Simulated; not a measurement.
# Band-structure calculation, with input and output: ZnS

The run: band-structure calculation of ZnS (P6₃mc, 4 atoms in the cell). Method and program: DFT, r2SCAN, plane waves, PAW, no spin polarisation.

The structure was built on a prototype by a generator. The geometry comes from this level: r2SCAN (a point of a series of strains).

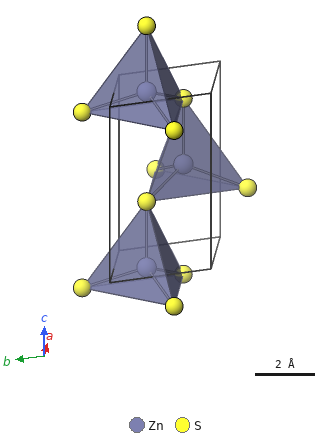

**Figure 1.** The structure (polyhedral view of the cell of the calculation, seen at an oblique angle; polyhedra are completed across the faces of the cell).

The input
```yaml
crystal:
  lattice:
    - [3.8054508512, 0.0, 0.0]
    - [-1.9027254256, 3.29561711, 0.0]
    - [0.0, 0.0, 6.2439931002]
  atoms:
    - { symbol: Zn, position: [0.3333333333, 0.6666666667, 0.0003381267] }
    - { symbol: Zn, position: [0.6666666667, 0.3333333333, 0.5003381267] }
    - { symbol: S, position: [0.3333333333, 0.6666666667, 0.3746618733] }
    - { symbol: S, position: [0.6666666667, 0.3333333333, 0.8746618733] }
kpoints:
  mp_grid: { grid: [12, 12, 4] }
  band_path:
    path:
      - [0.0, 0.0, 0.0]
      - [0.5, 0.0, 0.0]
      - [0.3333333333, 0.3333333333, 0.0]
      - [0.0, 0.0, 0.5]
      - [0.5, 0.0, 0.5]
      - [0.3333333333, 0.3333333333, 0.5]
    npoints: 1
hamiltonian:
  xc: r2scan
scf:
  occupations: { method: fixed }
  n_extra_bands: 5
output:
  forces: true
  stress: true
  eigenvalues: true
  write_density: true
  write_potential: true
  elf: true
  volumetric_format: npy
```

Launch command:
```bash
dft run input.yaml --threads 4 --pin off --max-ram 4608MiB --backend cpu --events-out ev --progress --plain --runs-dir out
```

Log
```
scf.n_extra_bands = 5 over 18 filled bands (N_el = 36.0): the run solves 23 bands
Engine: dft, x86_64-unknown-linux-gnu
Pseudopotentials: kind: paw
Pseudopotential: Zn, paw, valence charge 12, recommended cutoff 500 eV (meta_gga), Zn.paw
Pseudopotential: S, paw, valence charge 6, recommended cutoff 500 eV (meta_gga), S.paw
Functional definition: r2SCAN
  parameter k0 = 0.174
  parameter k1 = 0.065
  parameter a1 = 4.9479
  exchange = r2scan_x(k0 = k0, k1 = k1, a1 = a1)
  correlation = r2scan_c
Crystal: 4 atoms, lattice volume = 78.308 Å³
Basis set: ecut = 500 eV, 1973 PW (Γ), exchange–correlation on 120×120×192 points (64 copies of the dense FFT grid, shifted against one another)
Bands: 23, of which v1, the nominal top of the filled ones, is band 18 counted from 1 (17 counted from 0)
Symmetry: 12 space group operations
Space group: P63mc (ITA 186), of the structure as read, at distance tolerance 4.3e-5 Å
k-points: 57 of 576 (time reversal used)
Non-local potential: Zn, projectors of the file, l = 0: 2, l = 1: 2, l = 2: 3, l = 3: 1
Non-local potential: S, projectors of the file, l = 0: 2, l = 1: 2, l = 2: 2
PAW form: soft (Blöchl's): semilocal exchange-correlation on the pseudo side does not see the compensation charge
PAW frozen core: Zn, regenerated for the run's functional (the file was generated under x = pbe(κ = 0.804, μ = 0.2195149727645171), c = pbe(β = 0.06672455060314922))
PAW frozen core: S, regenerated for the run's functional (the file was generated under x = pbe(κ = 0.804, μ = 0.2195149727645171), c = pbe(β = 0.06672455060314922))
PAW one-centre angular grid: Zn, 590 points (default); XC on 261 of its mesh's 2673 points in the sphere
PAW one-centre angular grid: S, 302 points (default); XC on 160 Gauss nodes
Initial density: superposition of atomic densities (neutral atoms: chi_scale 0, normalization atom), corrected by the library's trained network
Initial wavefunctions: pseudopotential atomic-orbital guess
Functional: x = r2scan, c = r2scan; τ floored in thin density (d = 2e-4 eV/Å³)
SCF iter   1: F=—  HF=-8466.894005 eV  |F-HF|=—  |Δ(HF+E_count)|=         —  Δρ=1.55e-2  dr2=9.31e-2  dr2_τ=1.34e-2  ethr=1.77e-3  ⟨swp⟩=4.8  Hψ=5599  notcnv=0  defer=162
preconditioner: auto → Resta (q_TF=auto, 2.397 Å⁻¹)  ε∞=5.5  [insulator: Δε(μ)=2.764 eV  Ē_g=11.885 eV  n_scr=22 (ndim 8)  ℏωp=25.2 eV  f_vac=0.037  ε∞_Penn≈5.5]
SCF iter   2: F=—  HF=-8466.894280 eV  |F-HF|=—  |Δ(HF+E_count)|=   2.75e-4  Δρ=2.40e-3  dr2=2.73e-3  dr2_τ=5.25e-4  ethr=2.59e-4  ⟨swp⟩=2.2  Hψ=2810  notcnv=0  defer=166
SCF iter   3: F=—  HF=-8466.891025 eV  |F-HF|=—  |Δ(HF+E_count)|=   3.26e-3  Δρ=3.27e-3  dr2=3.87e-3  dr2_τ=2.82e-5  ethr=7.58e-6  ⟨swp⟩=2.3  Hψ=2304  notcnv=0  defer=169
SCF iter   4: F=—  HF=-8466.890733 eV  |F-HF|=—  |Δ(HF+E_count)|=   2.92e-4  Δρ=6.78e-4  dr2=1.92e-4  dr2_τ=6.84e-6  ethr=7.58e-6  ⟨swp⟩=3.0  Hψ=2194  notcnv=0  defer=169
SCF iter   5: F=—  HF=-8466.890766 eV  |F-HF|=—  |Δ(HF+E_count)|=   3.34e-5  Δρ=1.57e-4  dr2=1.50e-5  dr2_τ=4.69e-7  ethr=5.33e-7  ⟨swp⟩=2.0  Hψ=2277  notcnv=0  defer=57
SCF iter   6: F=—  HF=-8466.890773 eV  |F-HF|=—  |Δ(HF+E_count)|=   6.85e-6  Δρ=4.35e-5  dr2=9.07e-7  dr2_τ=4.89e-9  ethr=4.17e-8  ⟨swp⟩=2.0  Hψ=2280  notcnv=0  defer=57
SCF iter   7: F=-8466.890774 eV  HF=-8466.890774 eV  |F-HF|=1.13e-8  |Δ(HF+E_count)|=   4.01e-7  Δρ=5.39e-6  dr2=2.28e-8  dr2_τ=4.59e-10  ethr=2.78e-10  ⟨swp⟩=13.3  Hψ=11351  notcnv=0
SCF 1 converged in 7 iterations: F = -8466.890774 eV  dr2 = 2.28e-8
  greatest PAW one-centre occupation: 0.983 electrons in one spin orbital (limit 2), on the Zn atom at site 0 (counted from 0), in its partial waves of l = 2
NSCF: frozen V_eff on 6 k-points
SCF converged after 7 iterations
Free energy (F): -8466.890774 eV
Harris-Foulkes:  -8466.890774 eV  (|F-HF|=1.13e-8)
Internal energy: -8466.890774 eV  (E = F + TS)
E sigma→0 (E₀):  -8466.890774 eV
Fermi energy:    5.628693 eV
--- Per-component energies (eV) ---
  E_band       = -2.395541
  E_kinetic    = 475.188586
  E_local      = -4089.251269  (includes V_loc(G=0)·N_el)
  E_nonlocal   = 1293.304952
  E_hartree    = 1716.175668
  E_xc         = -431.599137
  E_vxc        = -296.475178  (∫ρ·V_xc dr)
  E_paw        = -4919.919392  (= ΣΔE_a)
  E_vpaw       = -832.176648  (= ΣTr[D̂ρ^β])
  E_aug_tail   = -0.000119  (compensation charges beyond the density's cutoff)
  E_vtau       = 14.660333  (kinetic-family band-sum trace: ∫τ·v_τ [+ j·A + Jᵃ·Aᵃ] dr)
  E_ewald      = -2510.205292
  E_core_change = -0.584771  (= ΣΔE_core)
  E_smearing   = -0.000000  (= −TS)
  E_closure    = -0.000000  (closes the sum)
  Σ components = -8466.890774   (vs F -8466.890774, Δ=0.00e0)
--- Forces (eV/Å), atoms counted from 1 ---
  atom   1  Zn     0.00000000    -0.00000000     0.00281796
  atom   2  Zn     0.00000000     0.00000000     0.00281796
  atom   3  S      0.00000000    -0.00000000    -0.00283855
  atom   4  S      0.00000000     0.00000000    -0.00283855
  max |Σ_I F_I| component: 4.12e-5 eV/Å
--- Stress (GPa, compression-positive) ---
        0.042463       0.000000       0.000000
        0.000000       0.042463      -0.000000
        0.000000      -0.000000       0.030991
  P = ⅓ Tr σ = 0.0386 GPa (0.386 kbar)
--- Band table (eV; the first three rows and the last of 57) ---
  k-point 0: bands = ["-8.1297", "-7.1655", "-0.9057", "-0.8913", "-0.8913", "-0.8011", "-0.8011", "-0.4023", "-0.4023", "-0.3245", "-0.3245", "-0.1696", "0.1557", "4.7069", "4.7069", "5.5442", "5.6287", "5.6287", "8.4095", "9.2391", "12.4009", "12.4009", "12.6680"]
  k-point 1: bands = ["-8.0074", "-7.3297", "-0.9103", "-0.8818", "-0.8818", "-0.8182", "-0.8182", "-0.6479", "-0.3882", "-0.3882", "-0.3330", "-0.3330", "1.1539", "4.4722", "4.8324", "4.8324", "5.4829", "5.4829", "9.2805", "9.3999", "12.3599", "12.4922", "12.4922"]
  k-point 2: bands = ["-7.6890", "-7.6890", "-0.8725", "-0.8725", "-0.8538", "-0.8538", "-0.8538", "-0.8538", "-0.3578", "-0.3578", "-0.3578", "-0.3578", "2.7301", "2.7301", "5.1476", "5.1476", "5.1476", "5.1476", "9.7301", "9.7301", "12.8553", "12.8553", "12.8553"]
  k-point 56: bands = ["-6.9092", "-6.9092", "-0.7497", "-0.7497", "-0.7165", "-0.7165", "-0.4853", "-0.4853", "-0.4024", "-0.4024", "-0.0247", "-0.0247", "0.7992", "0.7992", "2.4925", "2.4925", "4.2260", "4.2260", "10.6095", "10.6095", "12.3138", "12.3138", "13.5726"]
```

File v_z.tsv
```
# z_ang	v_es[eV]	v_tot[eV]
# format = dft-planar-average/11
# xc	r2scan
# density_cutoff_ev	2000
# datasets	Zn=:simpson_from_first_knot:soft:shift=0	S=:simpson_from_first_knot:soft:shift=0
# lattice	3.805450851	0.000000000	0.000000000
# lattice	-1.902725426	3.295617110	0.000000000
# lattice	0.000000000	0.000000000	6.243993100
# sites	4
# site	30	0.000000000	2.197078073	0.002111261
# site	30	1.902725426	1.098539037	3.124107811
# site	16	0.000000000	2.197078073	2.339386152
# site	16	1.902725426	1.098539037	5.461382702
0.000000	-5.683690e-1	-1.322133e1
0.130083	5.602308e-1	-1.138431e1
0.260166	1.717171e0	-9.347232e0
0.390250	3.012769e0	-6.919092e0
0.520333	4.427902e0	-4.299941e0
0.650416	5.911773e0	-1.715396e0
0.780499	7.355694e0	2.878341e-1
0.910582	8.516989e0	1.592357e0
1.040666	9.166209e0	2.227537e0
1.170749	9.401607e0	2.414026e0
1.300832	9.352189e0	2.044243e0
1.430915	8.923413e0	1.119753e0
1.560998	7.962540e0	-3.861467e-1
1.691081	6.453776e0	-2.590794e0
1.821165	4.714026e0	-5.010157e0
1.951248	3.155828e0	-7.260451e0
2.081331	1.983296e0	-9.071911e0
2.211414	9.426263e-1	-1.076755e1
2.341497	-2.437754e-1	-1.241180e1
2.471581	-1.440136e0	-1.404104e1
2.601664	-2.374285e0	-1.526367e1
2.731747	-2.801837e0	-1.593825e1
2.861830	-2.549447e0	-1.580609e1
2.991913	-1.693265e0	-1.476730e1
3.121997	-5.683690e-1	-1.322133e1
3.252080	5.602308e-1	-1.138431e1
3.382163	1.717171e0	-9.347232e0
3.512246	3.012769e0	-6.919092e0
3.642329	4.427902e0	-4.299941e0
3.772412	5.911773e0	-1.715396e0
3.902496	7.355694e0	2.878341e-1
4.032579	8.516989e0	1.592357e0
4.162662	9.166209e0	2.227537e0
4.292745	9.401607e0	2.414026e0
4.422828	9.352189e0	2.044243e0
4.552912	8.923413e0	1.119753e0
4.682995	7.962540e0	-3.861467e-1
4.813078	6.453776e0	-2.590794e0
4.943161	4.714026e0	-5.010157e0
5.073244	3.155828e0	-7.260451e0
5.203328	1.983296e0	-9.071911e0
5.333411	9.426263e-1	-1.076755e1
5.463494	-2.437754e-1	-1.241180e1
5.593577	-1.440136e0	-1.404104e1
5.723660	-2.374285e0	-1.526367e1
5.853744	-2.801837e0	-1.593825e1
5.983827	-2.549447e0	-1.580609e1
6.113910	-1.693265e0	-1.476730e1
```

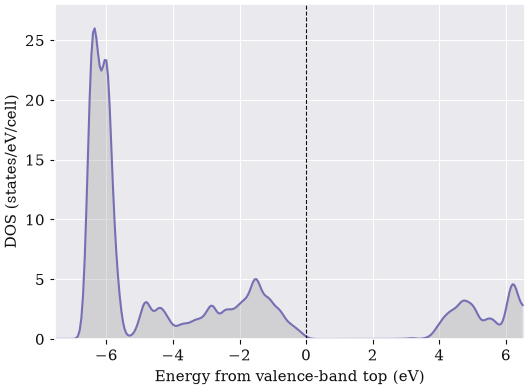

**Figure 2.** Density of states (the curve is built from the levels of the k mesh with Gaussians 0.3 eV wide, which also blur the band edges), with energies from the valence-band top. There is a gap of 2.78 eV on the k-point mesh. Small ripples come from the finite k-point mesh.

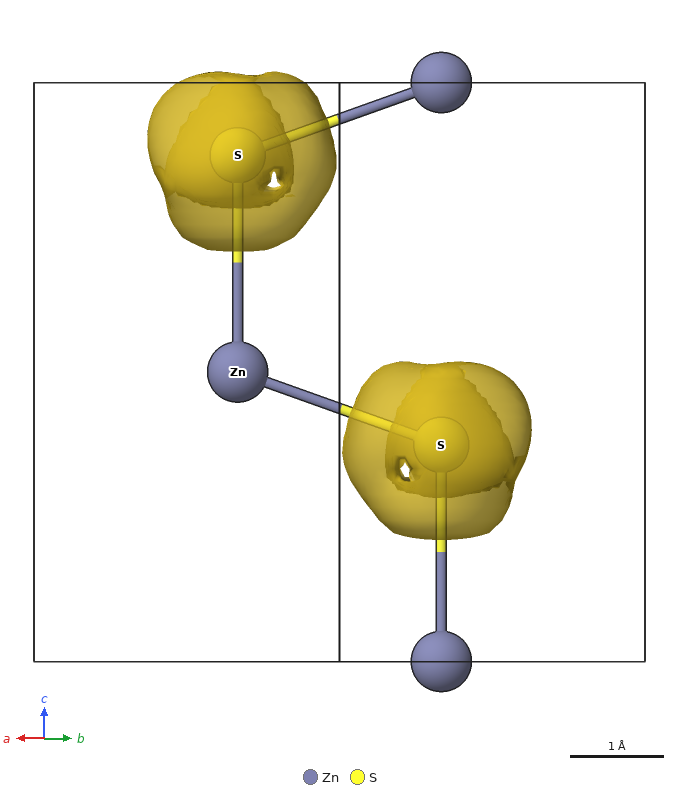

**Figure 3.** Isosurface of the electron localisation function at 0.8 (yellow), seen along [110]. Core shells and regions of very low density are left out. Sticks mark near contacts. The outline is the cell set on symmetry axes. Along the contacts the grid gives the following. Zn–S (2.33 Å): the ELF is about 0.60 at the midpoint. The plotted fields are those of the smooth pseudo-waves, so they aren't physical inside the PAW spheres.

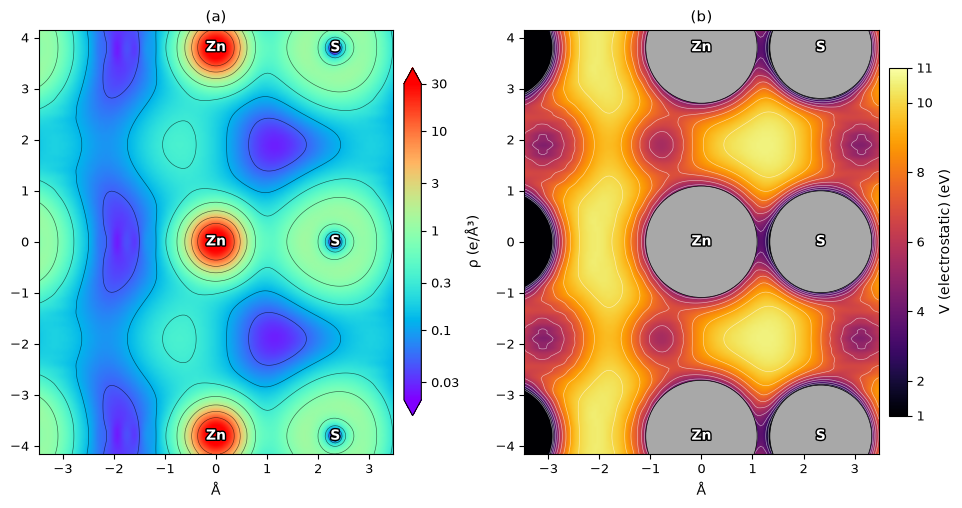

**Figure 4.** (a) valence pseudo-density; (b) electrostatic potential energy of an electron on the (11̄0) plane of the conventional cell. Grey discs, where drawn, cover atomic cores. Atoms in the plane: Zn and S. Zn–S (2.34 Å): the density is about 0.5 e/Å³ at the midpoint. Away from the nuclei the density in this plane falls to 0.03 e/Å³ at its lowest. Outside the cores the potential energy rises away from the atoms and is highest about 2.2 Å from the nearest atoms; outside the discs it spans about 10 eV, and its zero is arbitrary.

Summary

```tsv
quantity	value
outcome	converged
space group (tolerance 0.01 Å)	P6₃mc (186)
electrons treated	36
free energy	−8466.8908 eV
Fermi energy	5.629 eV
gap on the k-point mesh	2.78 eV
pressure	0.04 GPa
largest force (length of the vector)	0.003 eV/Å
hardware	4 threads of Intel Xeon @ 2.70GHz, 189 GiB of memory available, shared host
wall time	6.9 s (CPU time 24 s)
peak memory	0.58 GiB
```
